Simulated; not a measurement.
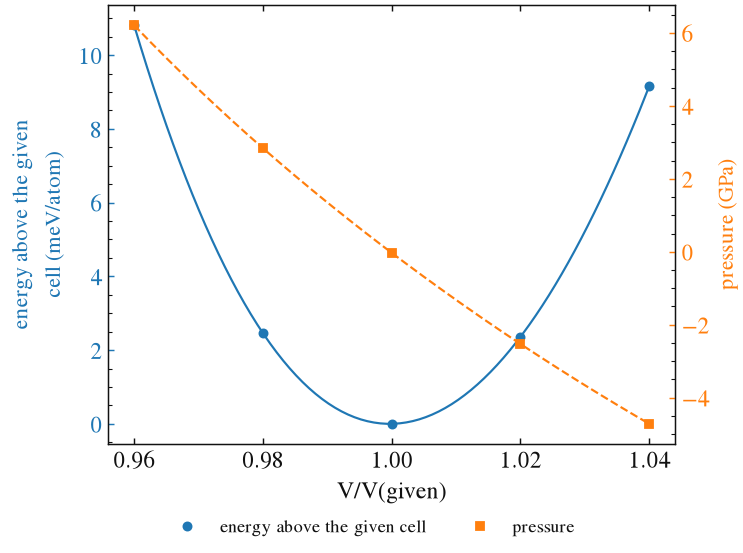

Energy above the given cell and pressure against V/V(given) for LaNi₂P₂, space group I4/mmm (No. 139) (cell built by us, not taken from a database).

V(given) is 14.92 Å³/atom.

The energy above the given cell is 10.81 meV/atom at V/V(given) 0.96 and 9.16 meV/atom at 1.04; the lowest computed point is at V/V(given) 1.00 (0.00 meV/atom). The pressure falls from 6.21 GPa at V/V(given) 0.96 to −4.72 GPa at 1.04, and changes sign near 1.00. The bulk modulus is 134 GPa. The bulk modulus pressure slope is 6.34. The gap on the k mesh is 0 eV.

Calculation: plane-wave density functional theory, PAW datasets, Gaussian smearing 0.05 eV: equation of state, the given zero-pressure cell scaled in volume with shape and atoms relaxed (as far as symmetry leaves them free). Level: PBEsol, collinear spin. The state reached is without moments.

- exact exchange fraction: 0
- fraction rule: fixed
- exchange screening: 0 1/Å
- wave cutoff: 420 eV
- k mesh: 8×8×8

Cell as given: a = 5.516 Å, b = 5.516 Å, c = 5.516 Å, α = 137.91°, β = 137.91°, γ = 61.05°; 5 atoms.

Caveats: no spin-orbit coupling, which matters for these elements; in some of the runs the starting moments died away.

Time and hardware: 5 of the runs behind this (PBEsol fixed-volume relaxation; inputs of 5 atoms) took 23 to 32 s of wall time each (median 26 s), on 8 threads of Arm Neoverse V2. Launch command: `dft run input.yaml --threads 8 --pin off --max-ram 12288MiB --backend cpu --events-out ev --progress --plain --runs-dir out`. The hosts were shared, so the times are rough. The program was a development build.
